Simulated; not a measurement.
PbCl₄: geometry relaxation

System: PbCl₄ (5 atoms in the cell).
Method: DFT PBE, scalar-relativistic, plane waves, PAW, no spin polarisation.

The structure was made by swapping elements on the sites of another compound; it need not be a known phase. It belongs to a series of runs on one base structure; here: SnF4 type (I4/mmm, No. 139). Figures and captions count atoms from 1; the log counts them from 0 in places.

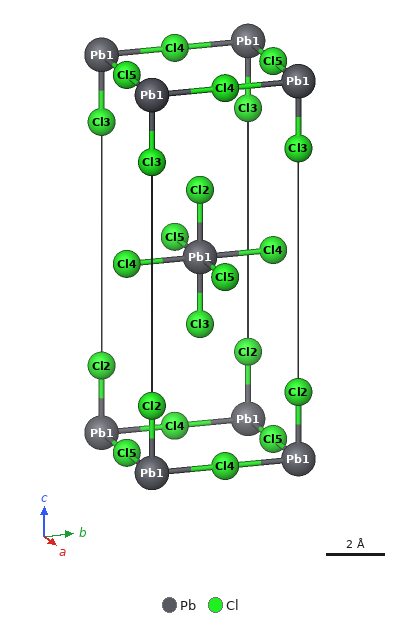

**Figure 1.** The structure as given in the input (ball-and-stick view of the cell 2 times as large as that of the calculation, set on its symmetry axes, seen slightly off an axis; atoms are numbered from 1 in the order of the input). Near neighbours in the crystal (not all of them lie inside the picture): Pb has 6 Cl at 2.42 to 2.68 Å; Cl has 1 Pb at 2.42 Å; Cl has 2 Pb at 2.68 Å.

Results in brief:

```csv
quantity,value
outcome,converged
space group (tolerance 0.01 Å),I4/mmm (139)
electrons treated,42
free energy,−16226.9411 eV
Fermi energy,−0.670 eV
gap on the k-point mesh,0.48 eV
pressure,0.01 GPa
final volume,196.42 Å³
largest force (length of the vector) at the end,0.004 eV/Å
final cell,"a = 7.799 Å, b = 7.799 Å, c = 7.799 Å, α = 139.73°, β = 139.73°, γ = 58.27°"
hardware,"1 thread of Intel Xeon (Granite Rapids), 192 GiB of memory available, shared host"
wall time,35 s
peak memory,0.79 GiB
```

Notes:

Spin–orbit coupling is left out, which matters for Pb.

The input:
```yaml
crystal:
  lattice:
    - [-2.684841513, 2.684841513, 6.8123647925]
    - [2.684841513, -2.684841513, 6.8123647925]
    - [2.684841513, 2.684841513, -6.8123647925]
  atoms:
    - { symbol: Pb, position: [0.0, 0.0, 0.0] }
    - { symbol: Cl, position: [0.1776044884, 0.1776044884, 0.0] }
    - { symbol: Cl, position: [0.8223955116, 0.8223955116, 0.0] }
    - { symbol: Cl, position: [0.5, 0.0, 0.5] }
    - { symbol: Cl, position: [0.0, 0.5, 0.5] }
basis:
  ecutwfc: 420
kpoints:
  mp_grid: { grid: [10, 10, 10] }
hamiltonian:
  xc: pbe
scf:
  occupations: { method: gaussian, width: 0.02 }
output:
  forces: true
  stress: true
  eigenvalues: true
  write_density: true
  write_potential: true
  elf: true
  volumetric_format: npy
relax:
  adjacent_minimum: "off"
  f_tol: 0.01
  max_steps: 80
  cell: { stress_tol: 0.05 }
```

Launched with:
```bash
dft run input.yaml --threads 1 --pin off --max-ram 2560MiB --backend cpu --events-out ev --progress --plain --runs-dir out
```

What the program printed:
```
Engine: dft, x86_64-unknown-linux-gnu
Pseudopotentials: kind: paw
Pseudopotential: Pb, paw, valence charge 14, recommended cutoff 420 eV (normal), Pb.paw
Pseudopotential: Cl, paw, valence charge 7, recommended cutoff 420 eV (normal), Cl.paw
Functional definition: PBE
  parameter kappa = 0.804
  parameter beta = 0.06672455060314922
  exchange = pbe_x(kappa = kappa, mu = beta*pi^2/3)
  correlation = pbe_c(beta = beta)
Crystal: 5 atoms, lattice volume = 196.424 Å³
Basis set: ecut = 420 eV, 3823 PW (Γ), exchange–correlation on 108×108×108 points (8 copies of the dense FFT grid, shifted against one another)
Bands: 26, of which v1, the nominal top of the filled ones, is band 21 counted from 1 (20 counted from 0)
Symmetry: 16 space group operations
Space group: I4/mmm (ITA 139), of the structure as read, at distance tolerance 5.8e-5 Å
k-points: 102 of 1000
Non-local potential: Pb, projectors of the file, l = 0: 2, l = 1: 2, l = 2: 2, l = 3: 2
Non-local potential: Cl, projectors of the file, l = 0: 2, l = 1: 2, l = 2: 2
PAW form: soft (Blöchl's): semilocal exchange-correlation on the pseudo side does not see the compensation charge
PAW one-centre angular grid: Pb, 590 points (default); XC on 64 Gauss nodes
PAW one-centre angular grid: Cl, 110 points (default); XC on 64 Gauss nodes
Initial density: superposition of atomic densities (neutral atoms: chi_scale 0, normalization atom), corrected by the library's trained network
Initial wavefunctions: pseudopotential atomic-orbital guess
Functional: x = pbe(κ = 0.804, μ = 0.2195149727645171), c = pbe(β = 0.06672455060314922)
SCF iter   1: F=—  HF=-16226.950952 eV  |F-HF|=—  |Δ(HF+E_count)|=         —  Δρ=3.35e-3  dr2=4.21e-2  ethr=1.77e-3  ⟨swp⟩=9.6  Hψ=15488  notcnv=0
preconditioner: auto → Resta (q_TF=auto, 2.110 Å⁻¹)  ε∞=2.7  [insulator: Δε(μ)=0.560 eV  Ē_g=13.187 eV  σ=0.020 eV  W_gap=1.00  n_scr=32 (ndim 8)  ℏωp=17.2 eV  f_vac=0.303  D(μ)=0.00/eV (n_scr^D=0)  ε∞_Penn≈2.7]
SCF iter   2: F=—  HF=-16226.941908 eV  |F-HF|=—  |Δ(HF+E_count)|=   9.04e-3  Δρ=1.10e-3  dr2=2.86e-3  ethr=1.00e-4  ⟨swp⟩=3.5  Hψ=5397  notcnv=0  defer=102
SCF iter   3: F=—  HF=-16226.941189 eV  |F-HF|=—  |Δ(HF+E_count)|=   7.19e-4  Δρ=5.03e-4  dr2=6.35e-4  ethr=6.80e-6  ⟨swp⟩=2.4  Hψ=4353  notcnv=0  defer=102
SCF iter   4: F=—  HF=-16226.941004 eV  |F-HF|=—  |Δ(HF+E_count)|=   1.85e-4  Δρ=1.32e-4  dr2=4.97e-5  ethr=1.51e-6  ⟨swp⟩=2.5  Hψ=4592  notcnv=0  defer=102
SCF iter   5: F=—  HF=-16226.941058 eV  |F-HF|=—  |Δ(HF+E_count)|=   5.39e-5  Δρ=1.87e-5  dr2=1.40e-6  ethr=1.18e-7  ⟨swp⟩=3.0  Hψ=5169  notcnv=0  defer=102
SCF iter   6: F=-16226.941059 eV  HF=-16226.941059 eV  |F-HF|=4.02e-9  |Δ(HF+E_count)|=   7.37e-7  Δρ=4.04e-6  dr2=5.62e-8  ethr=2.38e-10  ⟨swp⟩=14.2  Hψ=23193  notcnv=0
SCF 1 converged in 6 iterations: F = -16226.941059 eV  dr2 = 5.62e-8
  greatest PAW one-centre occupation: 0.982 electrons in one spin orbital (limit 2), on the Pb atom at site 0 (counted from 0), in its partial waves of l = 2
relax step   1: F+E_penalty+E_count = -16226.94105879 eV  Δ(F+E_penalty+E_count) = +0.000e0 eV  max|allowed force component| = 4.108e-3 eV/Å  Δτ_max = 0.0000 Å  P = +0.015 GPa  Ω = 196.424 Å³  (6 SCF iters, dr2 threshold 1.00e-7 eV, accepted)
Initial density: handed on by an earlier stage of this run
Initial wavefunctions: pseudopotential atomic-orbital guess (no wavefunctions were taken with the density)
iter 1 solved again at ethr=2.53e-7 eV; its pass at ethr=3.10e-3 eV (dr2=1.06e-4 eV) is discarded
SCF iter   1: F=—  HF=-16226.941001 eV  |F-HF|=—  |Δ(HF+E_count)|=         —  Δρ=3.96e-6  dr2=5.61e-8  ethr=2.53e-7  ⟨swp⟩=3.2  Hψ=23187  notcnv=0
eigensolver tolerance schedule: the retry pair's looser diagonalisation over-reported the residual by 1893.95 of it (diagonalisation noise at 0.18 of the residual, at the tolerance the schedule requests for it); recorded, not acted on — ethr = c·dr2/N_el stays at c = 1.0e-1
preconditioner: auto → Resta (q_TF=auto, 2.110 Å⁻¹)  ε∞=2.7  [insulator: Δε(μ)=0.480 eV  Ē_g=13.200 eV  σ=0.020 eV  W_gap=1.00  n_scr=32 (ndim 8)  ℏωp=17.2 eV  f_vac=0.299  D(μ)=0.00/eV (n_scr^D=0)  ε∞_Penn≈2.7]
SCF iter   2: F=—  HF=-16226.941059 eV  |F-HF|=—  |Δ(HF+E_count)|=   5.79e-5  Δρ=1.96e-6  dr2=1.57e-8  ethr=1.34e-10  ⟨swp⟩=3.0  Hψ=5513  notcnv=0
SCF iter   3: F=—  HF=-16226.941059 eV  |F-HF|=—  |Δ(HF+E_count)|=   1.00e-8  Δρ=7.63e-7  dr2=3.32e-9  ethr=3.73e-11  ⟨swp⟩=2.6  Hψ=4113  notcnv=0
SCF iter   4: F=—  HF=-16226.941059 eV  |F-HF|=—  |Δ(HF+E_count)|=   1.65e-9  Δρ=3.71e-7  dr2=5.08e-10  ethr=7.92e-12  ⟨swp⟩=2.1  Hψ=3688  notcnv=0
SCF iter   5: F=—  HF=-16226.941059 eV  |F-HF|=—  |Δ(HF+E_count)|=  1.09e-11  Δρ=1.49e-7  dr2=7.96e-11  ethr=1.21e-12  ⟨swp⟩=2.0  Hψ=3743  notcnv=0
SCF iter   6: F=-16226.941059 eV  HF=-16226.941059 eV  |F-HF|=9.09e-12  |Δ(HF+E_count)|=  1.09e-11  Δρ=3.58e-8  dr2=3.72e-12  ethr=1.00e-12  ⟨swp⟩=6.7  Hψ=12940  notcnv=0
SCF 2 converged in 6 iterations: F = -16226.941059 eV  dr2 = 3.72e-12
relax step   2: F+E_penalty+E_count = -16226.94105881 eV  Δ(F+E_penalty+E_count) = -1.549e-8 eV  max|allowed force component| = 4.217e-3 eV/Å  Δτ_max = 0.0000 Å  P = +0.015 GPa  Ω = 196.424 Å³  stress off target by 2.62e-2 GPa  SCF on the basis re-selected at this cell (its energy is not comparable with the rows above)  (6 SCF iters)
```

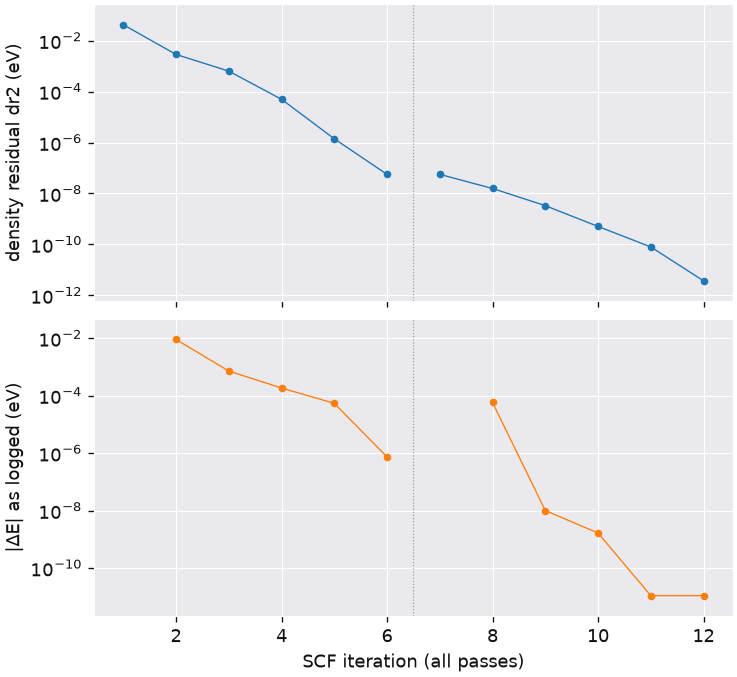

**Figure 2.** Convergence of the self-consistent field: density residual dr2 and size of the energy change against the SCF iteration. The dotted lines part the SCF passes of the relaxation: geometry steps, rejected trials and re-solves on a re-selected basis. The passes take 6 and 6 iterations.

```
basis re-selected at this cell: Δ(F+E_penalty+E_count) = -1.549e-8 eV, ΔP = +0.000 GPa vs the last step (what re-selecting the basis moved, of the pressure what is left beyond the Pulay correction that the steps carried, after the strain that the cell walked since its last selection, with what the two solves' SCF thresholds leave and, on support functions, any second-order correction that the steps lacked; it is no measure of the basis error at this ecutwfc). This SCF's stress stands 2.62e-2 GPa from its target on what of the cell is left free (relax.cell.stress_tol is 5.00e-2 GPa) and its largest allowed force component is 4.22e-3 eV/Å (relax.f_tol is 1.00e-2 eV/Å): within both
SCF converged after 6 iterations
Free energy (F): -16226.941059 eV
Harris-Foulkes:  -16226.941059 eV  (|F-HF|=9.09e-12)
Internal energy: -16226.941059 eV  (E = F + TS)
E sigma→0 (E₀):  -16226.941059 eV
Fermi energy:    -0.669942 eV
--- Per-component energies (eV) ---
  E_band       = -344.567627
  E_kinetic    = 929.008991
  E_local      = -3527.944697  (includes V_loc(G=0)·N_el)
  E_nonlocal   = 467.360596
  E_hartree    = 1366.581718
  E_xc         = -642.737727
  E_vxc        = -612.322253  (∫ρ·V_xc dr)
  E_paw        = -13050.064856  (= ΣΔE_a)
  E_vpaw       = -333.834091  (= ΣTr[D̂ρ^β])
  E_aug_tail   = 0.000411  (compensation charges beyond the density's cutoff)
  E_ewald      = -1769.145496
  E_smearing   = -0.000000  (= −TS)
  E_closure    = 0.000000  (closes the sum)
  Σ components = -16226.941059   (vs F -16226.941059, Δ=0.00e0)
--- Forces (eV/Å), atoms counted from 1 ---
  atom   1  Pb     0.00000000     0.00000000     0.00000000
  atom   2  Cl     0.00000000     0.00000000     0.00421652
  atom   3  Cl     0.00000000     0.00000000    -0.00421652
  atom   4  Cl     0.00000000     0.00000000     0.00000000
  atom   5  Cl     0.00000000     0.00000000     0.00000000
  max |Σ_I F_I| component: 4.34e-19 eV/Å
--- Stress (GPa, compression-positive) ---
        0.009105       0.000000       0.000000
        0.000000       0.009105       0.000000
        0.000000       0.000000       0.026235
  P = ⅓ Tr σ = 0.0148 GPa (0.148 kbar)
--- Band table (eV; the first three rows and the last of 102) ---
  k-point 0: bands = ["-17.4862", "-17.1929", "-16.9025", "-16.8959", "-16.8959", "-14.8044", "-14.2070", "-13.3575", "-13.3557", "-6.9139", "-4.4199", "-4.4199", "-3.9221", "-1.8273", "-1.8273", "-1.5074", "-1.4355", "-1.4275", "-1.4275", "-1.4177", "-1.4177", "-0.4307", "5.8626", "7.3133", "7.4290", "7.4290"]
  k-point 1: bands = ["-17.4836", "-17.1786", "-16.9029", "-16.8961", "-16.8961", "-14.7624", "-14.2090", "-13.4150", "-13.3772", "-7.1893", "-4.2518", "-4.0782", "-3.9113", "-1.9196", "-1.8608", "-1.5284", "-1.4876", "-1.4458", "-1.4265", "-1.3859", "-1.3562", "-0.3154", "6.0246", "6.9947", "6.9967", "7.1716"]
  k-point 2: bands = ["-17.4766", "-17.1400", "-16.9039", "-16.8967", "-16.8967", "-14.6404", "-14.2143", "-13.5626", "-13.4448", "-7.7263", "-3.8802", "-3.7837", "-3.3699", "-2.0843", "-1.9354", "-1.7591", "-1.6382", "-1.4489", "-1.2972", "-1.2777", "-1.2259", "-0.0200", "5.9773", "6.1221", "6.4827", "6.8199"]
  k-point 101: bands = ["-17.4842", "-17.1929", "-16.9025", "-16.8959", "-16.8959", "-14.7837", "-14.2635", "-13.3576", "-13.3234", "-6.8703", "-4.4333", "-4.4333", "-3.9577", "-1.6640", "-1.6640", "-1.6392", "-1.5634", "-1.5634", "-1.4277", "-1.4224", "-1.4224", "-0.3466", "6.4242", "6.6285", "7.3700", "7.3700"]
--- Relaxed structure (1 steps of the walk, 1 accepted, 1 SCFs on fresh bases) ---
  F+E_penalty+E_count = -16226.94105881 eV   max|allowed force component| = 4.217e-3 eV/Å   (the final SCF, on the basis selected at the relaxed cell)
  cell:  # Å, volume = 196.4243 Å³
    - [-2.684841513, 2.684841513, 6.8123647925]
    - [2.684841513, -2.684841513, 6.8123647925]
    - [2.684841513, 2.684841513, -6.8123647925]
  atoms:
    - { symbol: Pb, position: [0.0, 0.0, 0.0] }
    - { symbol: Cl, position: [0.1776044884, 0.1776044884, 0.0] }
    - { symbol: Cl, position: [0.8223955116, 0.8223955116, 0.0] }
    - { symbol: Cl, position: [0.5, 0.0, 0.5] }
    - { symbol: Cl, position: [0.0, 0.5, 0.5] }
```

Trajectory as extended XYZ (Å, eV, eV/Å), 2 frames, from step=1 to step=2:
```
5
Lattice="-2.6848 2.6848 6.8124 2.6848 -2.6848 6.8124 2.6848 2.6848 -6.8124" Properties=species:S:1:pos:R:3:forces:R:3 step=1 energy=-16226.94106 pressure_GPa=0.01
Pb    0.0000    0.0000    0.0000    0.0000   0.0000   0.0000
Cl    0.0000    0.0000    2.4198    0.0000   0.0000   0.0041
Cl    0.0000    0.0000   11.2049    0.0000   0.0000  -0.0041
Cl    0.0000    2.6848    0.0000    0.0000   0.0000   0.0000
Cl    2.6848    0.0000    0.0000    0.0000   0.0000   0.0000
5
Lattice="-2.6848 2.6848 6.8124 2.6848 -2.6848 6.8124 2.6848 2.6848 -6.8124" Properties=species:S:1:pos:R:3:forces:R:3 step=2 energy=-16226.94106 pressure_GPa=0.01
Pb    0.0000    0.0000    0.0000    0.0000   0.0000   0.0000
Cl    0.0000    0.0000    2.4198    0.0000   0.0000   0.0042
Cl    0.0000    0.0000   11.2049    0.0000   0.0000  -0.0042
Cl    0.0000    2.6848    0.0000    0.0000   0.0000   0.0000
Cl    2.6848    0.0000    0.0000    0.0000   0.0000   0.0000
```

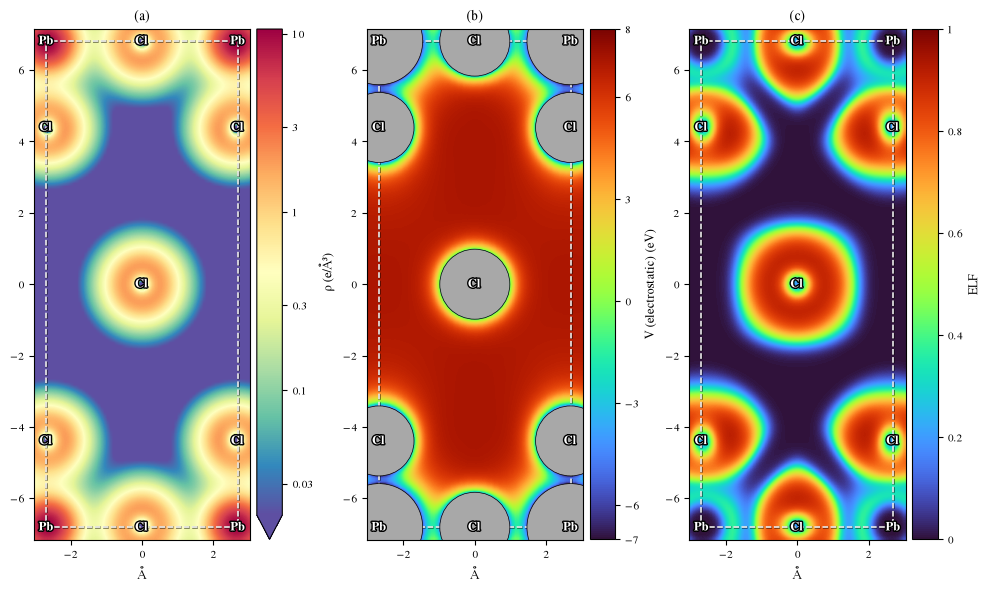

**Figure 3.** (a) valence pseudo-density; (b) electrostatic potential energy of an electron; (c) ELF on the (010) plane of the conventional cell. Grey discs, where drawn, cover atomic cores. The section cuts through Pb and Cl sites. Pb–Cl (2.42 Å): the density is about 0.58 e/Å³ at the midpoint; the ELF is about 0.40 at the midpoint. Pb–Cl (2.68 Å): the density is about 0.32 e/Å³ at the midpoint; the ELF peaks at about 0.80 in the valence shell of Cl, 0.8 Å from its nucleus, and drops to about 0.20 between the two atoms. The density dies away to nearly zero in the voids. Outside the cores the potential energy rises away from the atoms and is highest about 2.8 Å from the nearest atoms; outside the discs it spans about 14 eV, and its zero is arbitrary. In a PAW calculation such maps are meaningful between the atoms, not at the nuclei.

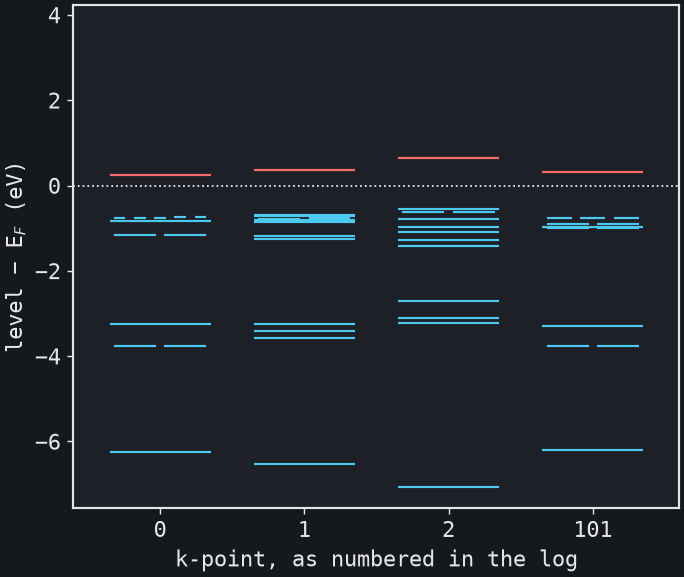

**Figure 4.** Kohn–Sham levels near the Fermi level (dotted) at the few k-points that the log prints; levels within 0.02 eV of each other stand side by side. Among these points the highest filled and lowest empty levels are 0.80 eV apart; the gap on the full mesh, 0.48 eV, has an edge at a point that isn't printed.
